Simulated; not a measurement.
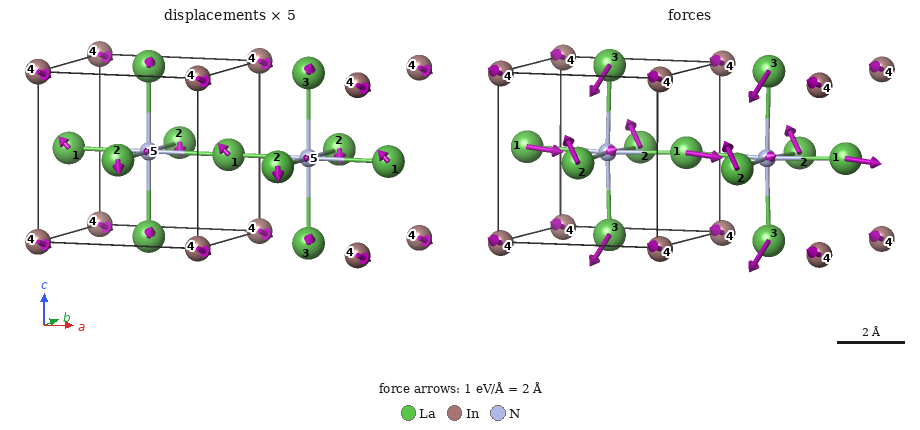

Left: solid La3InN (built on the antiperovskite type), with purple arrows for the displacements applied to it (without the part that the change of the cell carries along). Right: the displaced structure with the computed forces. Besides, the cell is strained by +1.2 % along [0 3 −2], −0.1 % along [2 1 1], −1.2 % along [2 −2 −3] (volume −0.1 %). A ball-and-stick model of the cell of the calculation, repeated 2 × 1 × 1 with one cell outlined, seen slightly off an axis.

All numbers below come from an electronic-structure code, DFT r2SCAN, scalar-relativistic, plane waves, PAW. Settings: plane-wave cutoff 500 eV; k-point mesh 6 × 6 × 6; occupations gaussian; smearing width 0.05 eV; no spin polarisation.

**Where do the forces point?**

Atoms are displaced by up to 0.12 Å (root mean square over those that move 0.10 Å) relative to the cell: In4 0.12 Å along [1 2 −1], La2 0.10 Å along [1 −2 −3], N5 0.04 Å roughly along −a. No relaxation follows. Some distances before and after: La–N 2.572 → 2.495 to 2.643 Å. The space group (tolerance 0.01 Å) goes from Pm-3m (No. 221) to P1 (No. 1). It costs 23.0 meV per atom. The pressure goes from −0.2 to 0.0 GPa. The principal stresses (compression positive) are 0.9 GPa along [2 −2 −3], −0.8 GPa along [0 3 −2], none along the third axis. The largest force is 0.64 eV/Å, on La3, roughly along [−2 1 −3]. The forces mostly point back along the displacements (cosine −0.85). It is metallic before and after.

Of two timed runs behind this (r2SCAN single point; inputs of 5 atoms), the shorter needed 4.7 s of wall time and the longer 35 s, on 4 threads of Arm Neoverse V1. Launch command: `dft run input.yaml --threads 4 --pin off --max-ram 8192MiB --backend cpu --events-out ev --progress --plain --runs-dir out`. The hosts were shared with other jobs. The program was a development build.
